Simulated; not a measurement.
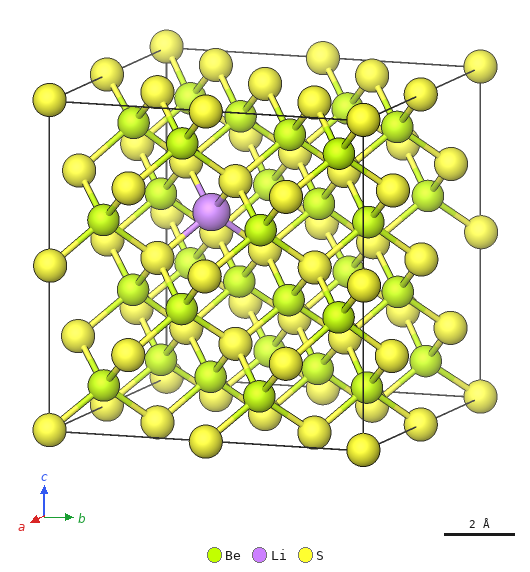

This is the input geometry for a relaxation of a defect cell of composition Be₃₁LiS₃₂. The picture is a ball-and-stick view of the cell of the calculation (origin shifted), seen slightly off an axis.

All numbers below come from DFT, PBEsol, PAW, plane waves.

Set-up: plane-wave cutoff 420 eV; k-point mesh 1 × 1 × 1; mesh shifted by (0.25, 0.25, 0.25); collinear spin; atoms relaxed in a fixed cell; force threshold 0.03 eV/Å; at most 80 steps.

```
Be Li S
1.0
     9.67599    0.00000    0.00000
     0.00000    9.67599    0.00000
     0.00000    0.00000    9.67599
Be Li S
31 1 32
Direct
  0.00382 0.99941 0.99952
  0.99712 0.00394 0.49879
  0.00030 0.50033 0.99863
  0.00106 0.49975 0.50233
  0.50221 0.99808 0.99967
  0.49961 0.00154 0.50084
  0.50263 0.50011 0.00226
  0.24817 0.24711 0.99738
  0.25183 0.24817 0.50114
  0.25267 0.74799 0.00096
  0.25205 0.75192 0.50096
  0.75036 0.25224 0.00113
  0.74811 0.25032 0.50206
  0.75163 0.74824 0.99830
  0.74851 0.75130 0.50160
  0.25008 0.00225 0.24901
  0.24761 0.99965 0.74809
  0.25171 0.49783 0.25033
  0.24829 0.50063 0.75037
  0.74995 0.00003 0.25242
  0.74926 0.00104 0.74828
  0.74964 0.50015 0.24761
  0.74763 0.50109 0.74889
  0.00293 0.24955 0.25000
  0.99964 0.24820 0.74949
  0.99700 0.75143 0.25399
  0.99801 0.74800 0.74869
  0.49938 0.25172 0.25032
  0.50013 0.25366 0.75638
  0.50053 0.74799 0.24924
  0.50010 0.75143 0.75045
  0.49946 0.50170 0.50092
  0.12535 0.12382 0.12702
  0.12168 0.12404 0.62306
  0.12202 0.62570 0.12673
  0.12778 0.62929 0.62797
  0.62678 0.12402 0.12304
  0.62404 0.12642 0.62427
  0.62537 0.62521 0.12956
  0.62736 0.62599 0.62297
  0.37602 0.37527 0.12273
  0.37665 0.37536 0.62634
  0.37053 0.87877 0.12281
  0.37460 0.87743 0.62796
  0.87492 0.37662 0.12083
  0.87326 0.37724 0.62585
  0.87203 0.87769 0.12427
  0.87048 0.87760 0.62958
  0.37729 0.12475 0.37523
  0.37466 0.12199 0.87453
  0.37419 0.62509 0.37530
  0.37476 0.62600 0.87646
  0.87600 0.12824 0.37691
  0.87617 0.12629 0.87872
  0.88007 0.62207 0.37486
  0.87884 0.62521 0.87444
  0.12696 0.37790 0.37264
  0.12254 0.37492 0.87797
  0.12230 0.87603 0.37126
  0.12876 0.87529 0.87691
  0.62435 0.37602 0.37465
  0.62444 0.37617 0.87680
  0.62294 0.87685 0.37552
  0.62267 0.87579 0.87537
```

### What does the optimiser find from here?

After 3 geometry steps the energy has fallen by 0.788 eV per cell of the calculation. Largest force component: 1.2 eV/Å at the start, 0.015 eV/Å at the end. The largest move is that of S51, 0.17 Å along [−1 1 −1]. By element the largest moves are S 0.17 Å, Be 0.06 Å, Li 0.02 Å. The cell stays as it was. Among the contacts that change: Li32–S51 2.091 → 2.274 Å, Li32–S42 2.093 → 2.247 Å, Li32–S61 2.105 → 2.247 Å, Li32–S40 2.091 → 2.228 Å. Bond angles that change, for instance: Be29–S42–Li32 110.6° → 105.5°, S38–Be29–S42 106.5° → 110.9°, S34–Be9–S42 110.8° → 106.4°. Cost: 3.8 s on 1 × NVIDIA GB200 with 8 threads of Arm Neoverse-V2, peak memory 1.8 GiB.

The end point in the same view:

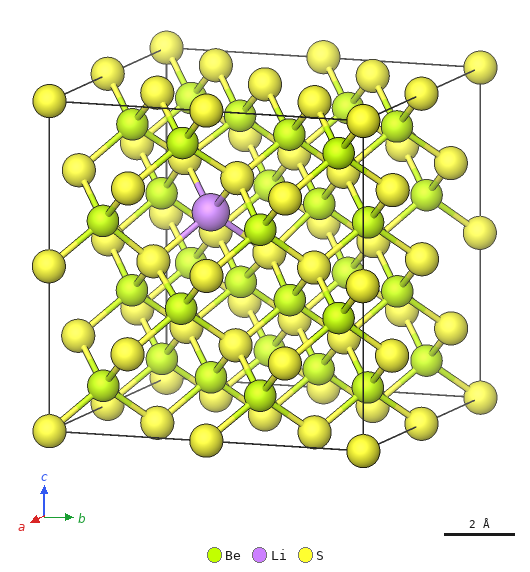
